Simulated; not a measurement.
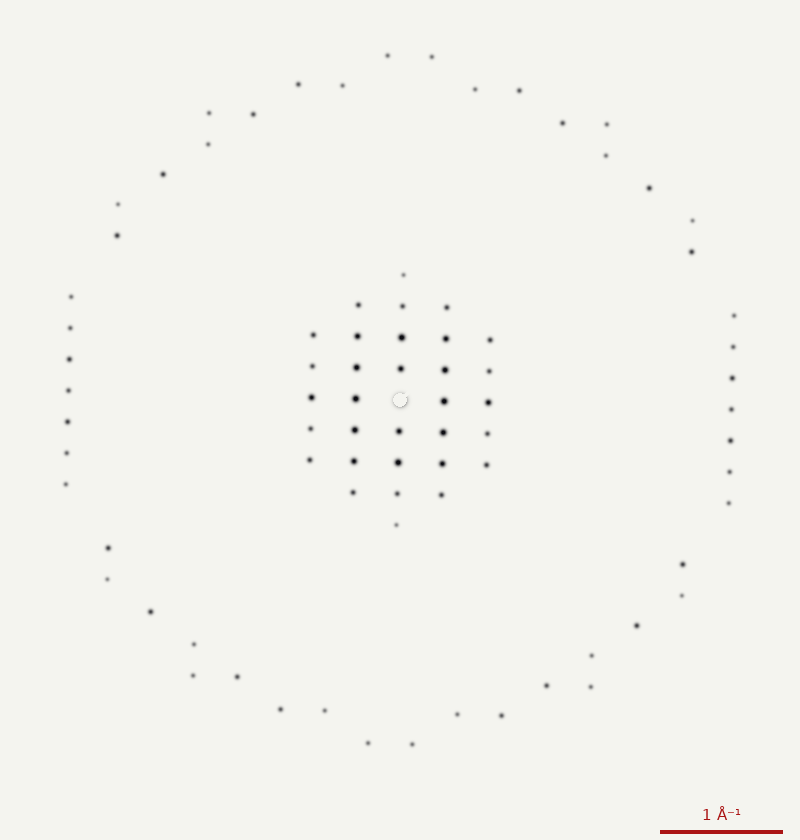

Wide-angle electron diffraction pattern, simulated kinematically at 60 kV (λ = 0.0487 Å, B = 0.2 Å², logarithmic intensity scale). The centre holds the zero-order Laue zone; the ring outside it is the first higher-order Laue zone that is excited.

Crystal: CrPbO3, space group Pm-3m (No. 221), a = 3.873 Å, zone axis [110]. Structure: the geometry relaxed (final pressure about 5 GPa) with DFT, PAW plane waves, r2scan+U; the starting structure was generated, so it need not be a known form of this composition.

**What radius does the first ring have, and which layer is it?**

The repeat along [110] is 5.478 Å. The first occupied layer is hu + kv + lw = 1, H = 1/5.478 = 0.1826 Å⁻¹ above the zero layer, and the ring has radius G ≈ (2H/λ)^½ = 2.73 Å⁻¹.

**What symmetry do the zero layer and the whole pattern have?**

Zero layer: 2mm. With the outer ring, and with Friedel's law holding in this kinematic picture: 2mm.

Cost: the run behind this (5 atoms in its input) needed 56 s of wall time on 2 threads of Arm Neoverse V1, with a peak memory of 0.58 GiB. The host was shared, and the program was a development build.
